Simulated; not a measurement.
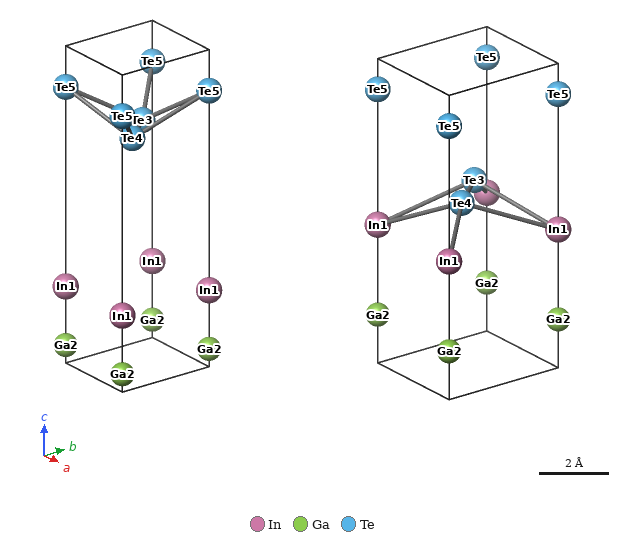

Two geometries of solid InGaTe₃ (a generated structure, set up in P6mm) (coarse preliminary run), drawn at one scale. One is the start of a relaxation, the other its converged end. Style: ball-and-stick. Shown: the cell of the calculation, slightly off an axis.

Computed with DFT PBE, scalar-relativistic, plane waves, PAW. (plane-wave cutoff 420 eV; k-point mesh 6 × 6 × 2; occupations gaussian; smearing width 0.1 eV; no spin polarisation; cell and atoms relaxed; force threshold 0.04 eV/Å; at most 70 steps)

### Which geometry has the lower energy?

The right one is the relaxed one. The energy falls by 24.606 eV per cell of the calculation in 17 accepted moves (19 points after the start). The largest force component goes from 29 to 0.023 eV/Å. The pressure goes from 74.52 to −0.05 GPa. At 2 points the geometry stayed and the basis and grid were re-selected for the new cell (energy shift of 0.221 eV per cell of the calculation at most each time). The atom that moves furthest relative to the cell is In1 (1.95 Å along +c). By element the largest moves are In 1.95 Å, Te 1.58 Å, Ga 0.94 Å. The drawn cell changes as follows: a = b 4.246 → 5.346 Å (+25.9 %), c 9.556 → 9.170 Å (−4.0 %); the volume changes by +52.1 %. Some distances before and after: In1–Te3 5.388 → 3.268 Å, Te3–Te5 2.736 → 4.309 Å, In1–Te5 3.543 → 5.090 Å, In1–Ga2 1.767 → 2.708 Å. Near contacts open: Te3–Te5 (2.74 → 4.31 Å), Te4–Te5 (2.74 → 4.31 Å). The space group stays P6mm (No. 183).

The PBE cell relaxation behind this (5 atoms in its input) took 79 s on one thread of AMD EPYC 9R45 (Zen 5), with a peak memory of 0.56 GiB. Launch command: `dft run input.yaml --threads 1 --pin off --max-ram 2560MiB --backend cpu --events-out ev --progress --plain --runs-dir out`. The host was shared with other jobs. The program was a development build.
